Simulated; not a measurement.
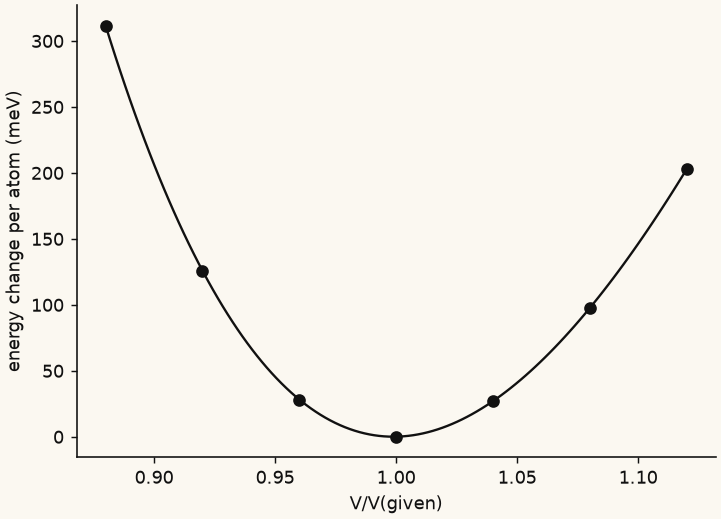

The plot gives the computed energy change per atom against V/V(given).

Method: plane-wave DFT, scalar-relativistic PAW made under PBE with cores redone for the functional, no dispersion; the given relaxed cell is scaled uniformly, energy at zero smearing counts from the unscaled cell, pressure at the given Fermi-Dirac smearing is positive in compression. Level: revPBE, no spin polarisation.

Q: For which of these solids was it computed?
A. Ni, P6_3/mmc (No. 194), 11.1 Å³/atom
B. Os, P6_3/mmc (No. 194), 14.4 Å³/atom
C. Sn, P6_3/mmc (No. 194), 28.3 Å³/atom

A: B, Os: energy change per atom from 0 meV to 311 meV, V0 14.43 Å³/atom, B0 382 GPa. The others give: Sn, energy change per atom from 0.00 meV to 70.32 meV, V0 28.34 Å³/atom, B0 42.5 GPa; Ni, energy change per atom from 0 meV to 115 meV, V0 11.07 Å³/atom, B0 188 GPa.

For Ni, limits of the calculation: held non-magnetic: a magnetic state may lie lower.

Cost: 21 timed runs behind this (revPBE equation of state; inputs of 2 to 4 atoms) took 0.83 to 5.9 s of wall time each (median 1.9 s), on 2 threads of Arm Neoverse V2 or Intel Xeon 6975P-C (Granite Rapids). The hosts were shared, and the program was a development build.
